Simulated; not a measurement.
# Band-structure calculation, with input and output: ZrO2

The run: band-structure calculation of ZrO2 (I4/mmm, 3 atoms in the cell). Method and program: DFT, r2SCAN with spin-orbit coupling, plane waves, PAW.

The structure was built on a prototype by a generator. The geometry comes from this level: r2SCAN (a point of a series of strains). It belongs to a series of runs on one base structure; here: uniaxial_z strain +1.0%.

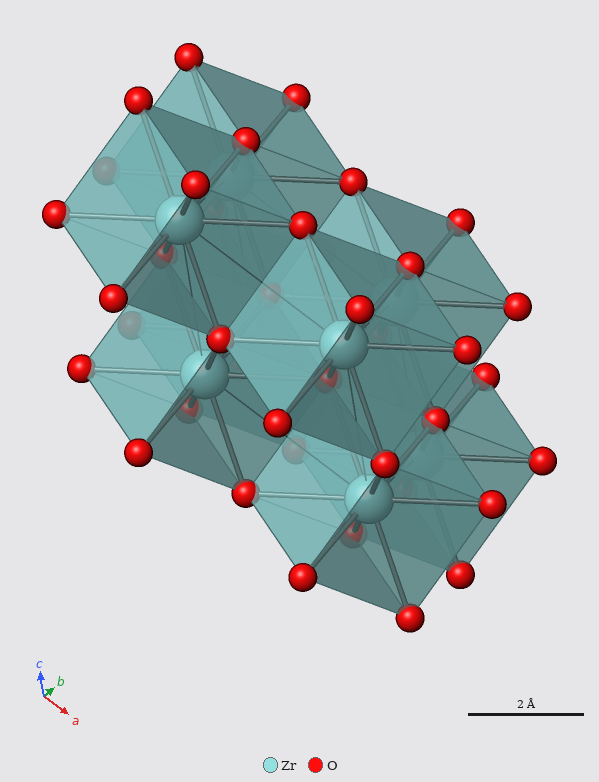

The input geometry (polyhedral view of the reduced cell, seen slightly off an axis; polyhedra are completed across the faces of the cell).

Input file:
```yaml
crystal:
  lattice:
    - [0.0, 2.5447135857, 2.5701607216]
    - [2.5447135857, 0.0, 2.5701607216]
    - [2.5447135857, 2.5447135857, 0.0]
  atoms:
    - { symbol: Zr, position: [0.0, 0.0, 0.0] }
    - { symbol: O, position: [0.25, 0.25, 0.25] }
    - { symbol: O, position: [0.75, 0.75, 0.75] }
kpoints:
  mp_grid: { grid: [8, 8, 8] }
  band_path:
    path:
      - [0.0, 0.0, 0.0]
      - [0.5, 0.0, 0.5]
      - [0.625, 0.25, 0.625]
      - [0.375, 0.375, 0.75]
      - [0.5, 0.5, 0.5]
      - [0.5, 0.25, 0.75]
      - [0.0, 0.5, 0.5]
    npoints: 1
hamiltonian:
  xc: r2scan
scf:
  occupations: { method: fixed }
  n_extra_bands: 8
magnetization:
  noncollinear: true
  spin_orbit: true
output:
  forces: true
  stress: true
  eigenvalues: true
  write_density: true
  write_potential: true
  elf: true
  volumetric_format: npy
```

Run on 1 × NVIDIA H100 80GB HBM3, 2 threads of AMD EPYC (Zen 3), 288 GiB of memory available, shared host.

The program's output:
```
scf.n_extra_bands = 8 over 24 filled bands (N_el = 24.0): the run solves 32 bands
Engine: dft, x86_64-unknown-linux-gnu
Pseudopotentials: kind: paw_fr
Pseudopotential: Zr, paw_fr, valence charge 12, recommended cutoff 500 eV (meta_gga), Zr.paw#standard-fr
Pseudopotential: O, paw_fr, valence charge 6, recommended cutoff 500 eV (meta_gga), O.paw#standard-fr
Functional definition: r2SCAN
  parameter k0 = 0.174
  parameter k1 = 0.065
  parameter a1 = 4.9479
  exchange = r2scan_x(k0 = k0, k1 = k1, a1 = a1)
  correlation = r2scan_c
non-collinear run that drives no moment, with spin-orbit: no starting moment large enough to seed its density (crystal.atoms[].spin), no starting occupations that ask for one, no magnetisation constraint and no magnetic field, so the semilocal B_xc is pinned to zero
Crystal: 3 atoms, lattice volume = 33.286 Å³
Basis set: ecut = 500 eV, 869 PW (Γ), exchange–correlation on 108×108×108 points (64 copies of the dense FFT grid, shifted against one another)
Bands: 32, of which v1, the nominal top of the filled ones, is band 24 counted from 1 (23 counted from 0)
Symmetry: 16 space group operations + 16 with time reversal
Magnetic group: BNS 139.532 (UNI 1192), of the structure as read, at distance tolerance 3.2e-5 Å
k-points: 59 of 512
Projection manifold: j_resolved (fully-relativistic pseudo-atomic orbitals)
Non-local potential: Zr, projectors of the file, l = 0: 3, l = 1: 4, l = 2: 4, l = 3: 4
Non-local potential: O, projectors of the file, l = 0: 2, l = 1: 4, l = 2: 2
PAW form: soft (Blöchl's): semilocal exchange-correlation on the pseudo side does not see the compensation charge
PAW frozen core: Zr, regenerated for the run's functional (the file was generated under x = pbe(κ = 0.804, μ = 0.2195149727645171), c = pbe(β = 0.06672455060314922))
PAW frozen core: O, regenerated for the run's functional (the file was generated under x = pbe(κ = 0.804, μ = 0.2195149727645171), c = pbe(β = 0.06672455060314922))
PAW one-centre angular grid: Zr, 590 points (default); XC on 224 Gauss nodes
PAW one-centre angular grid: O, 302 points (default); XC on 160 Gauss nodes
Initial density: superposition of atomic densities (chi_scale 0.1, normalization cell, long waves kept (reshape's long-wave potential 0.00 eV rms))
Initial wavefunctions: pseudopotential atomic-orbital guess
Functional: x = r2scan, c = r2scan; τ floored in thin density (d = 2e-4 eV/Å³)
SCF iter   1: F=—  HF=-5332.862287 eV  |F-HF|=—  |Δ(HF+E_count)|=         —  Δρ=6.53e-2  dr2=1.50e0  dr2_τ=8.08e-2  dr2_m=0.00e0 (ungated)  ethr=3.10e-3  |M|=0.00e0 ∫|m|=0.00e0 μB  |m|>n=0.0e0 m-floor=0.0e0 τ_xc=0.0e0  β_m=0.30  ⟨swp⟩=4.3  Hψ=3939  notcnv=0  defer=228
preconditioner: auto → none  [insulator: Δε(μ)=4.396 eV  Ē_g=18.432 eV  n_scr=14 (ndim 8)  ℏωp=30.2 eV  f_vac=0.000  ε∞_Penn≈3.7]
SCF iter   2: F=—  HF=-5332.818606 eV  |F-HF|=—  |Δ(HF+E_count)|=   4.37e-2  Δρ=3.93e-2  dr2=3.04e-1  dr2_τ=1.58e-2  dr2_m=0.00e0 (ungated)  ethr=3.10e-3  |M|=0.00e0 ∫|m|=0.00e0 μB  |m|>n=0.0e0 m-floor=0.0e0 τ_xc=0.0e0  β_m=0.37  ⟨swp⟩=2.0  Hψ=1729  notcnv=0  defer=236
SCF iter   3: F=—  HF=-5332.938756 eV  |F-HF|=—  |Δ(HF+E_count)|=   1.20e-1  Δρ=2.03e-2  dr2=8.10e-2  dr2_τ=2.00e-3  dr2_m=0.00e0 (ungated)  ethr=1.27e-3  |M|=0.00e0 ∫|m|=0.00e0 μB  |m|>n=0.0e0 m-floor=0.0e0 τ_xc=0.0e0  β_m=0.50  ⟨swp⟩=2.0  Hψ=948  notcnv=0  defer=236
SCF iter   4: F=—  HF=-5332.971873 eV  |F-HF|=—  |Δ(HF+E_count)|=   3.31e-2  Δρ=2.96e-3  dr2=1.35e-3  dr2_τ=9.53e-5  dr2_m=0.00e0 (ungated)  ethr=3.38e-4  |M|=0.00e0 ∫|m|=0.00e0 μB  |m|>n=0.0e0 m-floor=0.0e0 τ_xc=0.0e0  β_m=0.59  ⟨swp⟩=2.0  Hψ=1418  notcnv=0  defer=236
SCF iter   5: F=—  HF=-5332.972004 eV  |F-HF|=—  |Δ(HF+E_count)|=   1.31e-4  Δρ=4.54e-4  dr2=4.11e-5  dr2_τ=1.81e-6  dr2_m=0.00e0 (ungated)  ethr=5.61e-6  |M|=0.00e0 ∫|m|=0.00e0 μB  |m|>n=0.0e0 m-floor=0.0e0 τ_xc=0.0e0  β_m=0.74  ⟨swp⟩=2.6  Hψ=1644  notcnv=0  defer=236
SCF iter   6: F=—  HF=-5332.972047 eV  |F-HF|=—  |Δ(HF+E_count)|=   4.31e-5  Δρ=7.23e-5  dr2=1.02e-6  dr2_τ=6.82e-8  dr2_m=0.00e0 (ungated)  ethr=1.71e-7  |M|=0.00e0 ∫|m|=0.00e0 μB  |m|>n=0.0e0 m-floor=0.0e0 τ_xc=0.0e0  β_m=0.83  ⟨swp⟩=2.0  Hψ=1422  notcnv=0  defer=228
SCF iter   7: F=-5332.972047 eV  HF=-5332.972047 eV  |F-HF|=3.04e-9  |Δ(HF+E_count)|=   2.36e-7  Δρ=1.09e-5  dr2=1.81e-8  dr2_τ=1.23e-9  dr2_m=0.00e0 (ungated)  ethr=4.17e-10  |M|=0.00e0 ∫|m|=0.00e0 μB  |m|>n=0.0e0 m-floor=0.0e0 τ_xc=0.0e0  ⟨swp⟩=14.7  Hψ=7831  notcnv=0
SCF 1 converged in 7 iterations: F = -5332.972047 eV  dr2 = 1.81e-8
  greatest PAW one-centre occupation: 0.989 electrons in one spin orbital (limit 2), on the Zr atom at site 0 (counted from 0), in its partial waves of l = 1
NSCF: frozen V_eff on 7 k-points
SCF converged after 7 iterations
Magnetization: |M| = 0.0000 μB,  M = (+0.0000, +0.0000, +0.0000) μB
Absolute magnetization: 0.0000 μB (∫|m|)
  site 0: m = (+0.0000, +0.0000, +0.0000) μB, |m| = 0.0000 μB  (R = 0.91 Å)
  site 1: m = (+0.0000, +0.0000, +0.0000) μB, |m| = 0.0000 μB  (R = 0.91 Å)
  site 2: m = (+0.0000, +0.0000, +0.0000) μB, |m| = 0.0000 μB  (R = 0.91 Å)
Free energy (F): -5332.972047 eV
Harris-Foulkes:  -5332.972047 eV  (|F-HF|=3.04e-9)
Internal energy: -5332.972047 eV  (E = F + TS)
E sigma→0 (E₀):  -5332.972047 eV
Fermi energy:    11.720672 eV
--- Per-component energies (eV) ---
  E_band       = -84.304016
  E_kinetic    = 688.371055
  E_local      = -1147.048603  (includes V_loc(G=0)·N_el)
  E_nonlocal   = 169.280387
  E_hartree    = 379.016171
  E_xc         = -305.446915
  E_vxc        = -426.046553  (∫ρ·V_xc dr)
  E_paw        = -3284.284543  (= ΣΔE_a)
  E_vpaw       = -152.692480  (= ΣTr[D̂ρ^β])
  E_aug_tail   = 0.002028  (compensation charges beyond the density's cutoff)
  E_vtau       = 25.795708  (kinetic-family band-sum trace: ∫τ·v_τ [+ j·A + Jᵃ·Aᵃ] dr)
  E_ewald      = -1832.632570
  E_core_change = -0.229058  (= ΣΔE_core)
  E_smearing   = -0.000000  (= −TS)
  E_closure    = 0.000000  (closes the sum)
  Σ components = -5332.972047   (vs F -5332.972047, Δ=0.00e0)
--- Forces (eV/Å), atoms counted from 1 ---
  atom   1  Zr    -0.00000000     0.00000000    -0.00000000
  atom   2  O      0.00000000    -0.00000000     0.00000000
  atom   3  O     -0.00000000     0.00000000     0.00000000
  max |Σ_I F_I| component: 6.31e-30 eV/Å
--- Stress (GPa, compression-positive) ---
       -1.006301       0.000000       0.000000
        0.000000      -1.006301      -0.000000
        0.000000      -0.000000      -5.539375
  P = ⅓ Tr σ = -2.5173 GPa (-25.173 kbar)
--- Band table (eV; the first three rows and the last of 59) ---
  k-point 0: bands = ["-37.9337", "-37.9337", "-16.2454", "-16.2454", "-14.4699", "-14.4699", "-14.4666", "-14.4666", "-7.4654", "-7.4654", "-4.9711", "-4.9711", "6.4204", "6.4204", "6.4231", "6.4231", "6.4331", "6.4331", "11.0428", "11.0428", "11.1676", "11.1676", "11.2043", "11.2043", "15.4928", "15.4928", "15.5844", "15.5844", "18.7987", "18.7987", "21.4966", "21.4966"]
  k-point 1: bands = ["-37.9270", "-37.9270", "-16.2827", "-16.2827", "-14.5556", "-14.5556", "-14.4791", "-14.4791", "-7.2470", "-7.2470", "-5.1200", "-5.1200", "6.5746", "6.5746", "6.5795", "6.5795", "6.8394", "6.8394", "10.7356", "10.7356", "10.8663", "10.8663", "10.9259", "10.9259", "15.7641", "15.7641", "15.8417", "15.8417", "19.2529", "19.2529", "21.0120", "21.0120"]
  k-point 2: bands = ["-37.9105", "-37.9105", "-16.3779", "-16.3779", "-14.7409", "-14.7409", "-14.5050", "-14.5050", "-6.7822", "-6.7822", "-5.3857", "-5.3857", "6.9461", "6.9461", "6.9570", "6.9570", "7.8188", "7.8188", "10.0382", "10.0382", "10.3625", "10.3625", "10.4365", "10.4365", "16.1647", "16.1647", "16.2152", "16.2152", "18.9566", "18.9566", "20.8287", "20.8287"]
  k-point 58: bands = ["-37.8728", "-37.8728", "-16.5919", "-16.5919", "-15.0443", "-15.0443", "-14.6469", "-14.6469", "-6.1130", "-6.1130", "-5.3865", "-5.3865", "5.7763", "5.7763", "8.4372", "8.4372", "8.5265", "8.5265", "10.1935", "10.1935", "10.2244", "10.2244", "11.6122", "11.6122", "15.9245", "15.9245", "16.8774", "16.8774", "17.8911", "17.8911", "19.3400", "19.3400"]
```

File rho_z.tsv:
```
# z_ang	rho[e/angstrom^3]	m_x[e/angstrom^3]	m_y[e/angstrom^3]	m_z[e/angstrom^3]	m_norm[e/angstrom^3]
# format = dft-planar-average/11
# lattice	0.000000000	2.544713586	2.570160722
# lattice	2.544713586	0.000000000	2.570160722
# lattice	2.544713586	2.544713586	0.000000000
# sites	3
# site	40	0.000000000	0.000000000	0.000000000
# site	8	1.272356793	1.272356793	1.285080361
# site	8	3.817070379	3.817070379	3.855241082
0.000000	9.270345e-1	0.000000e0	0.000000e0	0.000000e0	0.000000e0
0.133288	9.350244e-1	0.000000e0	0.000000e0	0.000000e0	0.000000e0
0.266575	9.550502e-1	0.000000e0	0.000000e0	0.000000e0	0.000000e0
0.399863	9.745422e-1	0.000000e0	0.000000e0	0.000000e0	0.000000e0
0.533151	9.769530e-1	0.000000e0	0.000000e0	0.000000e0	0.000000e0
0.666439	9.512218e-1	0.000000e0	0.000000e0	0.000000e0	0.000000e0
0.799726	8.955750e-1	0.000000e0	0.000000e0	0.000000e0	0.000000e0
0.933014	8.147868e-1	0.000000e0	0.000000e0	0.000000e0	0.000000e0
1.066302	7.146168e-1	0.000000e0	0.000000e0	0.000000e0	0.000000e0
1.199589	6.008034e-1	0.000000e0	0.000000e0	0.000000e0	0.000000e0
1.332877	4.842183e-1	0.000000e0	0.000000e0	0.000000e0	0.000000e0
1.466165	3.819244e-1	0.000000e0	0.000000e0	0.000000e0	0.000000e0
1.599453	3.101322e-1	0.000000e0	0.000000e0	0.000000e0	0.000000e0
1.732740	2.753110e-1	0.000000e0	0.000000e0	0.000000e0	0.000000e0
1.866028	2.753110e-1	0.000000e0	0.000000e0	0.000000e0	0.000000e0
1.999316	3.101322e-1	0.000000e0	0.000000e0	0.000000e0	0.000000e0
2.132604	3.819244e-1	0.000000e0	0.000000e0	0.000000e0	0.000000e0
2.265891	4.842183e-1	0.000000e0	0.000000e0	0.000000e0	0.000000e0
2.399179	6.008034e-1	0.000000e0	0.000000e0	0.000000e0	0.000000e0
2.532467	7.146168e-1	0.000000e0	0.000000e0	0.000000e0	0.000000e0
2.665754	8.147868e-1	0.000000e0	0.000000e0	0.000000e0	0.000000e0
2.799042	8.955750e-1	0.000000e0	0.000000e0	0.000000e0	0.000000e0
2.932330	9.512218e-1	0.000000e0	0.000000e0	0.000000e0	0.000000e0
3.065618	9.769530e-1	0.000000e0	0.000000e0	0.000000e0	0.000000e0
3.198905	9.745422e-1	0.000000e0	0.000000e0	0.000000e0	0.000000e0
3.332193	9.550502e-1	0.000000e0	0.000000e0	0.000000e0	0.000000e0
3.465481	9.350244e-1	0.000000e0	0.000000e0	0.000000e0	0.000000e0
```

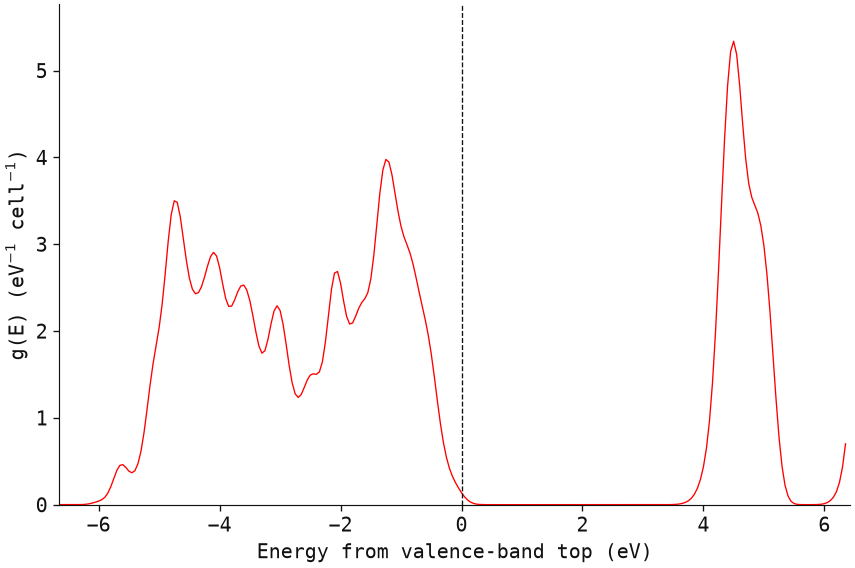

Density of states (the curve is built from the levels of the k mesh with Gaussians 0.3 eV wide, which also blur the band edges), with energies from the valence-band top. There is a gap of 3.77 eV on the k-point mesh. Small ripples come from the finite k-point mesh.

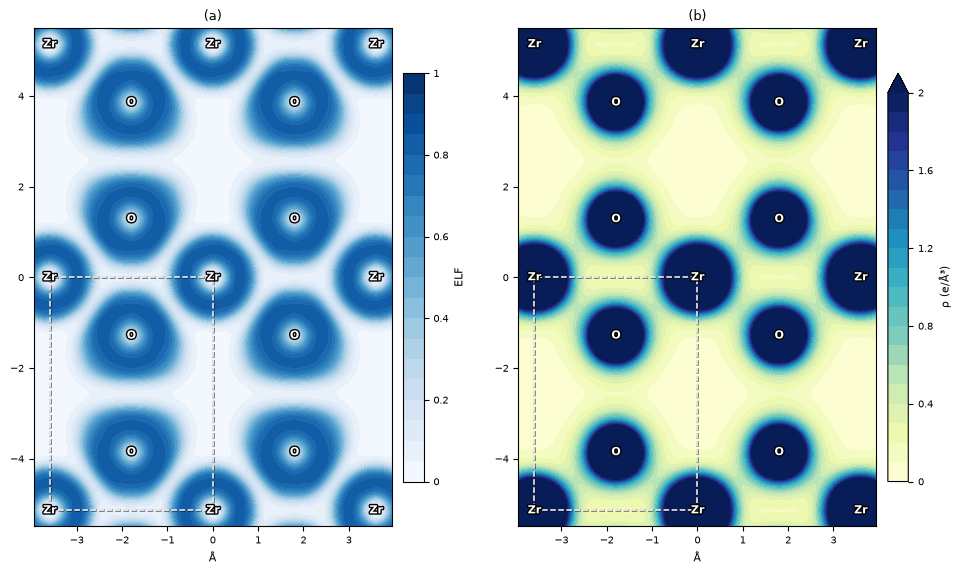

(a) ELF; (b) valence charge density (pseudo) on the (100) plane of the conventional cell. Zr–O (2.21 Å): ρ is about 0.51 e/Å³ halfway; the ELF peaks at about 0.85 in the valence shell of O, 0.6 Å from its nucleus, and drops to about 0.15 between the two atoms. Away from the nuclei the density in this plane falls to 0.02 e/Å³ at its lowest. The strong features right at Zr lie inside the PAW spheres (semicore, d or f shells) and say nothing about bonding. The fields are those of the smooth PAW valence density.

Key numbers:

- outcome: converged
- space group (tolerance 0.01 Å): I4/mmm (139)
- electrons treated: 24
- free energy: −5332.9720 eV
- Fermi energy: 11.721 eV
- gap on the k-point mesh: 3.77 eV
- net moment of the cell: 0.00 μB
- integrated absolute moment: 0.00 μB
- pressure: −2.52 GPa
- largest force (length of the vector): under 0.001 eV/Å
- wall time: 4.3 s (CPU time 6.6 s)
- peak memory: 1.4 GiB
